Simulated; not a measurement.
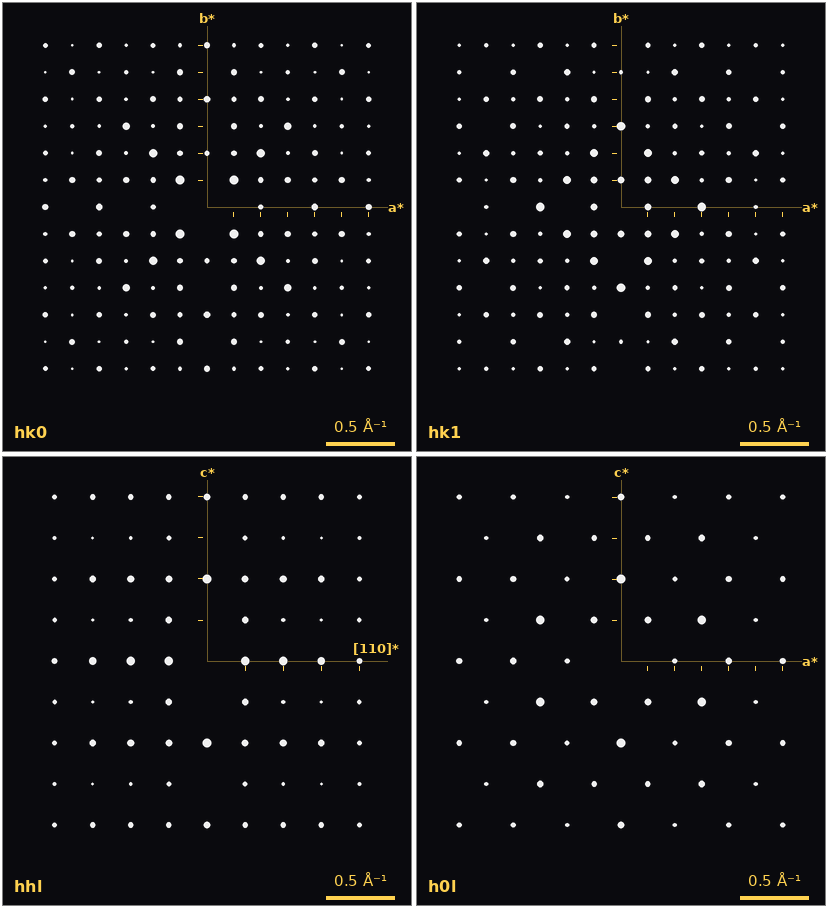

Four undistorted layers of reciprocal space, calculated for a single crystal (X-rays, kinematic |F|², B = 0.5 Å²). Tick marks count the reciprocal lattice steps of the conventional cell along each axis.

Read the reciprocal cell and give the direct cell.

Answer. a* = 0.199, b* = 0.199, c* = 0.303 Å⁻¹; the cell is tetragonal with a = 5.02 Å, c = 3.30 Å.

List the systematic absences.

Answer. Reflections are present only under these conditions. hkl: no condition; hk0: no condition; h0l: h + l = 2n; hhl: no condition; h00: h = 2n; 00l: l = 2n. The lattice is primitive (P). A few very weak reflections are below the display threshold.

Which space groups fit?

Answer. The intensities have Laue symmetry 4/mmm (the hk0 layer shows 4mm, hk1 shows 4mm). With these conditions the candidates are P4_2nm (No. 102), P-4n2 (No. 118), P4_2/mnm (No. 136). Diffraction geometry alone does not choose among them; the structure has P4_2/mnm. The compound is VF2. Structure: coordinates from a relaxation (final pressure about -6.4 GPa) with DFT, PAW plane waves, pbe; the starting structure was generated, so it need not be a known form of this composition.

Time and hardware: the run behind this (6 atoms in its input) took 37 s on 2 threads of Arm Neoverse V2. The command was `dft run input.yaml --threads 2 --pin off --max-ram 4096MiB --backend cpu --events-out ev --progress --plain --runs-dir out`. The host was shared with other jobs. The program was a development build.
